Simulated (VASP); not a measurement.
# Optical-spectrum calculation, with input and output: La₂O₃ (part 2 of 4)

Continued. System: La₂O₃ (P-3m1, 5 atoms in the cell). Method: Kohn-Sham DFT of a periodic cell, PBE, VASP PAW PBE potentials, recommended, no spin polarisation (VASP 6.6.1); cutoff 520 eV, 8×8×5 k-mesh, Gaussian smearing of 0.05 eV. The structure was built on a prototype by a generator; it need not be a known phase.

Geometry of the input (Å; fractional positions):
```
3.9380  0.0000  0.0000
-1.9690  3.4104  0.0000
0.0000  0.0000  6.1360
La 0.3333  0.6667  0.2454
La 0.6667  0.3333  0.7546
O  0.3333  0.6667  0.6471
O  0.6667  0.3333  0.3529
O  0.0000  0.0000  0.0000
```

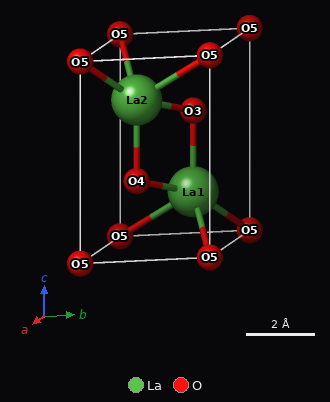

Figure 1. The structure (ball-and-stick view of the cell of the calculation, seen slightly off an axis; atoms are numbered from 1 in the order of the input).

**Parts of OUTCAR, continued**
```
 k-point    24 :       0.2500    0.2500    0.2000
  band No.  band energies     occupation
      1     -23.7312      2.00000
      2     -23.6681      2.00000
      3     -11.3171      2.00000
      4     -11.1664      2.00000
      5      -9.7577      2.00000
      6      -7.8478      2.00000
      7      -7.6976      2.00000
      8      -7.4532      2.00000
      9      -7.0887      2.00000
     10      -6.0547      2.00000
     11      -5.6896      2.00000
     12       3.7369      2.00000
     13       4.0621      2.00000
     14       4.2334      2.00000
     15       4.3321      2.00000
     16       4.7032      2.00000
     17       5.0963      2.00000
     18       5.3485      2.00000
     19       5.4952      2.00000
     20       5.6823      2.00000
     21      10.0109      0.00000
     22      10.5564      0.00000
     23      10.7658      0.00000
     24      11.0176      0.00000
     25      11.1809      0.00000
     26      11.1889      0.00000
     27      11.2449      0.00000
     28      11.3024      0.00000
     29      11.3148      0.00000
     30      11.4240      0.00000
     31      11.4603      0.00000
     32      11.4983      0.00000

 [... further k-points ...]

 [bands above 32 left out]

------------------------ aborting loop because EDIFF is reached ----------------------------------------

  FORCE on cell =-STRESS in cart. coord.  units (eV):
  Direction    XX          YY          ZZ          XY          YZ          ZX
  --------------------------------------------------------------------------------------
  -------------------------------------------------------------------------------------
  Total        0.2288962      0.2288962      0.3392312      0.0000000      0.0000000      0.0000000
  in kB        4.4502227      4.4502227      6.5953677      0.0000000      0.0000000      0.0000000
  external PRESSURE =       5.1652710 kB  Pullay stress =       0.0000000 kB

 VOLUME and BASIS-vectors are now :
 -----------------------------------------------------------------------------
  energy-cutoff  :      520.00
  volume of cell :       82.41
      direct lattice vectors                 reciprocal lattice vectors
     3.938000000  0.000000000  0.000000000     0.253936008  0.146610023  0.000000000
    -1.969000000  3.410408040  0.000000000     0.000000000  0.293220045  0.000000000
     0.000000000  0.000000000  6.136000000     0.000000000  0.000000000  0.162972621

 POSITION                                       TOTAL-FORCE (eV/Angst)
 -----------------------------------------------------------------------------------
     -0.00000      2.27361      1.50577         0.000000     -0.000000      0.128185
      1.96900      1.13680      4.63023        -0.000000      0.000000     -0.128185
     -0.00000      2.27361      3.97061        -0.000000      0.000000     -0.021891
      1.96900      1.13680      2.16539         0.000000     -0.000000      0.021891
      0.00000      0.00000      0.00000         0.000000      0.000000     -0.000000
 -----------------------------------------------------------------------------------
    total drift:                               -0.000000      0.000000      0.000000

  FREE ENERGIE OF THE ION-ELECTRON SYSTEM (eV)
  ---------------------------------------------------
  free  energy   TOTEN  =       -41.8215836142 eV

  energy  without entropy=      -41.8215836142  energy(sigma->0) =      -41.82158361

 electrical conductivity sigma (Mega S m-1) (frequency dependency in vasprun.xml)
  --------------------------------------------------------------------------------------
       0.000      -0.000       0.000
       0.000       0.000      -0.000
       0.000      -0.000       0.000

  frequency dependent IMAGINARY DIELECTRIC FUNCTION (independent particle, no local field effects) density-density
     E(ev)      X         Y         Z        XY        YZ        ZX
  --------------------------------------------------------------------------------------------------------------
     0.00000     0.00000     0.00000     0.00000     0.00000     0.00000     0.00000
     0.71663     0.01056     0.01056     0.01047    -0.00000    -0.00000     0.00000
     1.43326     0.02307     0.02307     0.02293    -0.00000    -0.00000     0.00000
     2.14988     0.04081     0.04081     0.04068    -0.00000     0.00000     0.00000
     2.86651     0.07211     0.07211     0.07226    -0.00000     0.00000     0.00000
     3.58314     0.15447     0.15447     0.15687    -0.00000     0.00000    -0.00000
     4.29977     1.48383     1.48383     1.64869    -0.00000     0.00000    -0.00000
     5.01640     4.19268     4.19268     3.58313     0.00000     0.00000    -0.00000
     5.73302     5.29403     5.29403     6.38919    -0.00000     0.00000    -0.00000
     6.44965     5.98672     5.98672     5.84200    -0.00000    -0.00000    -0.00000
     7.16628     6.61321     6.61321     5.74722     0.00000    -0.00000    -0.00000
     7.88291     5.09510     5.09510     4.81892     0.00000    -0.00000    -0.00000
     8.59954     5.06376     5.06376     4.82009    -0.00000    -0.00000     0.00000
     9.31617     6.22789     6.22789     5.69306    -0.00000     0.00000    -0.00000
    10.03279     6.38739     6.38739     4.30207    -0.00000     0.00000    -0.00000
    10.74942     2.83273     2.83273     1.76489    -0.00000     0.00000     0.00000
    11.46605     1.98505     1.98505     1.13119     0.00000     0.00000    -0.00000
    12.18268     0.97376     0.97376     0.61397    -0.00000     0.00000    -0.00000
    12.89931     0.71505     0.71505     0.40172     0.00000     0.00000     0.00000
    13.61593     0.64004     0.64004     0.37751     0.00000    -0.00000    -0.00000
    14.33256     0.80700     0.80700     0.67900    -0.00000     0.00000     0.00000
    15.04919     0.82352     0.82352     0.82647    -0.00000     0.00000    -0.00000
    15.76582     1.23119     1.23119     1.74835    -0.00000    -0.00000     0.00000
    16.48245     1.10837     1.10837     1.75867     0.00000     0.00000    -0.00000
    17.19907     1.40685     1.40685     1.77475     0.00000     0.00000    -0.00000
    17.91570     2.45278     2.45278     2.88662     0.00000    -0.00000    -0.00000
    18.63233     1.87053     1.87053     3.12840     0.00000     0.00000     0.00000
    19.34896     2.09199     2.09199     2.55773     0.00000     0.00000    -0.00000
    20.06559     2.04706     2.04706     2.41779    -0.00000     0.00000    -0.00000
    20.78221     2.69907     2.69907     3.15688     0.00000    -0.00000     0.00000
    21.49884     2.43790     2.43790     2.43986    -0.00000    -0.00000    -0.00000
    22.21547     2.43180     2.43180     2.52343     0.00000    -0.00000    -0.00000
    22.93210     2.72971     2.72971     1.84002     0.00000     0.00000     0.00000
    23.64873     1.68177     1.68177     1.20044    -0.00000     0.00000    -0.00000
    24.36536     0.86629     0.86629     0.70121    -0.00000     0.00000     0.00000
    25.08198     0.68247     0.68247     0.59740     0.00000     0.00000    -0.00000
    25.79861     0.80334     0.80334     0.65403    -0.00000    -0.00000    -0.00000
    26.51524     0.61863     0.61863     0.58203    -0.00000    -0.00000    -0.00000
    27.23187     0.55405     0.55405     0.47098    -0.00000     0.00000     0.00000
    27.94850     0.37857     0.37857     0.45575    -0.00000    -0.00000    -0.00000
    28.66512     0.28798     0.28798     0.47401    -0.00000    -0.00000     0.00000
    29.38175     0.26192     0.26192     0.45439     0.00000    -0.00000     0.00000
    30.09838     0.21033     0.21033     0.34159     0.00000     0.00000     0.00000
    30.81501     0.17246     0.17246     0.19223    -0.00000     0.00000     0.00000
    31.53164     0.13482     0.13482     0.15422     0.00000    -0.00000     0.00000
    32.24826     0.09858     0.09858     0.10878     0.00000    -0.00000     0.00000
    32.96489     0.08241     0.08241     0.09428     0.00000    -0.00000    -0.00000
    33.68152     0.08340     0.08340     0.08229    -0.00000    -0.00000    -0.00000
    34.39815     0.08150     0.08150     0.06011    -0.00000    -0.00000    -0.00000
    35.11478     0.07564     0.07564     0.05128     0.00000    -0.00000    -0.00000
    35.83140     0.08224     0.08224     0.04678     0.00000     0.00000    -0.00000
    36.54803     0.07964     0.07964     0.05238    -0.00000    -0.00000    -0.00000
    37.26466     0.07503     0.07503     0.05514     0.00000    -0.00000    -0.00000
    37.98129     0.05800     0.05800     0.04673     0.00000    -0.00000    -0.00000
    38.69792     0.05000     0.05000     0.05840    -0.00000     0.00000    -0.00000
    39.41455     0.04385     0.04385     0.06561     0.00000    -0.00000    -0.00000
    40.13117     0.04912     0.04912     0.03336    -0.00000    -0.00000    -0.00000
    40.84780     0.04116     0.04116     0.02909     0.00000    -0.00000     0.00000
    41.56443     0.02979     0.02979     0.02788    -0.00000    -0.00000     0.00000
    42.28106     0.01960     0.01960     0.02153    -0.00000     0.00000     0.00000
    42.99769     0.01158     0.01158     0.01737    -0.00000     0.00000     0.00000
    43.71431     0.00743     0.00743     0.01859    -0.00000    -0.00000     0.00000
    44.43094     0.00750     0.00750     0.01252    -0.00000    -0.00000    -0.00000
    45.14757     0.00677     0.00677     0.00835    -0.00000     0.00000    -0.00000
    45.86420     0.00487     0.00487     0.00728     0.00000    -0.00000     0.00000
    46.58083     0.00334     0.00334     0.00450    -0.00000     0.00000     0.00000
    47.29745     0.00262     0.00262     0.00255    -0.00000     0.00000     0.00000
    48.01408     0.00241     0.00241     0.00256    -0.00000    -0.00000     0.00000
    48.73071     0.00200     0.00200     0.00229     0.00000    -0.00000     0.00000
    49.44734     0.00210     0.00210     0.00234    -0.00000     0.00000     0.00000
    50.16397     0.00183     0.00183     0.00197    -0.00000     0.00000     0.00000
    50.88059     0.00179     0.00179     0.00184    -0.00000    -0.00000     0.00000
    51.59722     0.00173     0.00173     0.00183     0.00000     0.00000     0.00000
    52.31385     0.00160     0.00160     0.00168    -0.00000    -0.00000     0.00000
    53.03048     0.00147     0.00147     0.00153    -0.00000    -0.00000     0.00000
    53.74711     0.00180     0.00180     0.00199    -0.00000     0.00000     0.00000
    54.46374     0.00136     0.00136     0.00188    -0.00000    -0.00000     0.00000
    55.18036     0.00134     0.00134     0.00214    -0.00000    -0.00000     0.00000
    55.89699     0.00125     0.00125     0.00141     0.00000    -0.00000     0.00000
    56.61362     0.00123     0.00123     0.00122    -0.00000    -0.00000     0.00000
    57.33025     0.00176     0.00176     0.00134     0.00000     0.00000     0.00000
    58.04688     0.00148     0.00148     0.00167    -0.00000    -0.00000     0.00000
    58.76350     0.00148     0.00148     0.00136     0.00000    -0.00000     0.00000
    59.48013     0.00075     0.00075     0.00076    -0.00000    -0.00000     0.00000
    60.19676     0.00061     0.00061     0.00061    -0.00000    -0.00000     0.00000
    60.91339     0.00057     0.00057     0.00057    -0.00000    -0.00000     0.00000
    61.63002     0.00055     0.00055     0.00055    -0.00000    -0.00000     0.00000
    62.34664     0.00052     0.00052     0.00052    -0.00000    -0.00000     0.00000
    63.06327     0.00050     0.00050     0.00050    -0.00000    -0.00000     0.00000
    63.77990     0.00048     0.00048     0.00048    -0.00000    -0.00000     0.00000
    64.49653     0.00046     0.00046     0.00046    -0.00000    -0.00000     0.00000
    65.21316     0.00044     0.00044     0.00044    -0.00000    -0.00000     0.00000
    65.92978     0.00043     0.00043     0.00043    -0.00000    -0.00000     0.00000
    66.64641     0.00041     0.00041     0.00041    -0.00000    -0.00000     0.00000
    67.36304     0.00040     0.00040     0.00040    -0.00000    -0.00000     0.00000
    68.07967     0.00038     0.00038     0.00038    -0.00000    -0.00000     0.00000
    68.79630     0.00037     0.00037     0.00037    -0.00000    -0.00000     0.00000
    69.51293     0.00036     0.00036     0.00036    -0.00000    -0.00000     0.00000
    70.22955     0.00034     0.00034     0.00034    -0.00000    -0.00000     0.00000
    70.94618     0.00033     0.00033     0.00033    -0.00000    -0.00000     0.00000

  frequency dependent      REAL DIELECTRIC FUNCTION (independent particle, no local field effects) density-density
     E(ev)        X           Y           Z          XY          YZ          ZX
  --------------------------------------------------------------------------------------------------------------
     0.00000     4.92273     4.92273     4.80623    -0.00000    -0.00000     0.00000
     0.71663     4.95999     4.95999     4.84318    -0.00000    -0.00000    -0.00000
     1.43326     5.07843     5.07843     4.96078    -0.00000    -0.00000    -0.00000
     2.14988     5.30229     5.30229     5.18361    -0.00000    -0.00000    -0.00000
     2.86651     5.69289     5.69289     5.57402    -0.00000    -0.00000    -0.00000
     3.58314     6.43867     6.43867     6.32551    -0.00000    -0.00000    -0.00000
     4.29977     8.18261     8.18261     8.08996     0.00000     0.00000    -0.00000
     5.01640     7.26414     7.26414     8.41434    -0.00000    -0.00000     0.00000
     5.73302     6.48010     6.48010     5.84860    -0.00000    -0.00000     0.00000
     6.44965     4.37405     4.37405     4.03503     0.00000    -0.00000     0.00000
     7.16628     3.85337     3.85337     3.58842     0.00000    -0.00000     0.00000
     7.88291     2.09000     2.09000     1.16777    -0.00000    -0.00000    -0.00000
     8.59954     2.51563     2.51563     2.34743    -0.00000    -0.00000    -0.00000
     9.31617     2.19226     2.19226     0.23141    -0.00000     0.00000     0.00000
    10.03279    -2.21254    -2.21254    -2.60333     0.00000    -0.00000     0.00000
    10.74942    -1.99465    -1.99465    -1.37784    -0.00000     0.00000     0.00000
    11.46605    -1.24023    -1.24023    -0.54549     0.00000     0.00000    -0.00000
    12.18268    -0.69064    -0.69064     0.08103    -0.00000    -0.00000    -0.00000
    12.89931    -0.02933    -0.02933     0.65078    -0.00000     0.00000     0.00000
    13.61593     0.68015     0.68015     1.35760    -0.00000    -0.00000    -0.00000
    14.33256     1.14700     1.14700     1.84331    -0.00000    -0.00000     0.00000
    15.04919     1.15662     1.15662     2.00621    -0.00000    -0.00000    -0.00000
    15.76582     1.32216     1.32216     2.14670     0.00000     0.00000     0.00000
    16.48245     1.43643     1.43643     1.93034     0.00000     0.00000    -0.00000
    17.19907     2.10698     2.10698     2.46946     0.00000    -0.00000    -0.00000
    17.91570     1.18489     1.18489     2.15961     0.00000    -0.00000     0.00000
    18.63233     1.27083     1.27083     0.50900    -0.00000     0.00000     0.00000
    19.34896     1.18731     1.18731     1.03844    -0.00000    -0.00000     0.00000
    20.06559     1.19431     1.19431     1.00064    -0.00000    -0.00000     0.00000
    20.78221     0.64198     0.64198     0.16791    -0.00000     0.00000    -0.00000
    21.49884     0.17939     0.17939    -0.10978     0.00000     0.00000     0.00000
    22.21547     0.08473     0.08473    -0.89028    -0.00000    -0.00000    -0.00000
    22.93210    -0.74291    -0.74291    -1.11747     0.00000    -0.00000    -0.00000
    23.64873    -1.42530    -1.42530    -0.95906     0.00000     0.00000    -0.00000
    24.36536    -0.86699    -0.86699    -0.69369    -0.00000     0.00000     0.00000
    25.08198    -0.49000    -0.49000    -0.34438    -0.00000    -0.00000     0.00000
    25.79861    -0.21238    -0.21238    -0.21197    -0.00000    -0.00000     0.00000
    26.51524    -0.33470    -0.33470    -0.18462     0.00000     0.00000     0.00000
    27.23187    -0.20850    -0.20850    -0.11199     0.00000     0.00000     0.00000
    27.94850    -0.20414    -0.20414    -0.06615     0.00000     0.00000     0.00000
    28.66512    -0.09053    -0.09053    -0.01508     0.00000     0.00000     0.00000
    29.38175    -0.05675    -0.05675    -0.00256     0.00000     0.00000     0.00000
    30.09838     0.03540     0.03540    -0.04079     0.00000     0.00000    -0.00000
    30.81501     0.11451     0.11451     0.02940    -0.00000     0.00000     0.00000
    31.53164     0.16841     0.16841     0.13182     0.00000     0.00000     0.00000
    32.24826     0.22861     0.22861     0.20130     0.00000     0.00000     0.00000
    32.96489     0.30548     0.30548     0.26730     0.00000     0.00000     0.00000
    33.68152     0.34244     0.34244     0.30593    -0.00000     0.00000     0.00000
    34.39815     0.38057     0.38057     0.34679     0.00000     0.00000     0.00000
    35.11478     0.43366     0.43366     0.40439     0.00000     0.00000     0.00000
    35.83140     0.45687     0.45687     0.44684    -0.00000     0.00000     0.00000
    36.54803     0.47225     0.47225     0.47185     0.00000     0.00000     0.00000
    37.26466     0.49230     0.49230     0.50959     0.00000     0.00000     0.00000
    37.98129     0.51037     0.51037     0.52041    -0.00000     0.00000     0.00000
    38.69792     0.54066     0.54066     0.55914     0.00000     0.00000     0.00000
    39.41455     0.55979     0.55979     0.54111     0.00000     0.00000     0.00000
    40.13117     0.57450     0.57450     0.56914     0.00000     0.00000     0.00000
    40.84780     0.57940     0.57940     0.59237    -0.00000     0.00000     0.00000
    41.56443     0.60005     0.60005     0.61018    -0.00000     0.00000     0.00000
    42.28106     0.61481     0.61481     0.62265    -0.00000     0.00000     0.00000
    42.99769     0.63404     0.63404     0.64140     0.00000     0.00000     0.00000
    43.71431     0.65396     0.65396     0.65901     0.00000     0.00000     0.00000
    44.43094     0.67150     0.67150     0.66724     0.00000     0.00000     0.00000
    45.14757     0.68310     0.68310     0.68231     0.00000     0.00000     0.00000
    45.86420     0.69679     0.69679     0.69413     0.00000     0.00000     0.00000
    46.58083     0.70928     0.70928     0.70803     0.00000     0.00000     0.00000
    47.29745     0.72145     0.72145     0.72074     0.00000     0.00000     0.00000
    48.01408     0.73264     0.73264     0.73212     0.00000     0.00000     0.00000
    48.73071     0.74260     0.74260     0.74237     0.00000     0.00000     0.00000
    49.44734     0.75195     0.75195     0.75200     0.00000     0.00000     0.00000
    50.16397     0.76081     0.76081     0.76042     0.00000     0.00000     0.00000
    50.88059     0.76909     0.76909     0.76883     0.00000     0.00000     0.00000
    51.59722     0.77689     0.77689     0.77683     0.00000     0.00000     0.00000
    52.31385     0.78402     0.78402     0.78404     0.00000     0.00000     0.00000
    53.03048     0.79098     0.79098     0.79108     0.00000     0.00000     0.00000
    53.74711     0.79737     0.79737     0.79814     0.00000     0.00000     0.00000
    54.46374     0.80358     0.80358     0.80400     0.00000     0.00000     0.00000
    55.18036     0.80959     0.80959     0.80979     0.00000     0.00000     0.00000
```

Run time: the VASP run behind this (5 atoms in its input) took 3.9 min on one MPI rank of Intel Xeon 6975P-C (Granite Rapids). The command was `mpirun -np 1 vasp_std > vasp.out`. The host was shared with other jobs, which can slow a run.
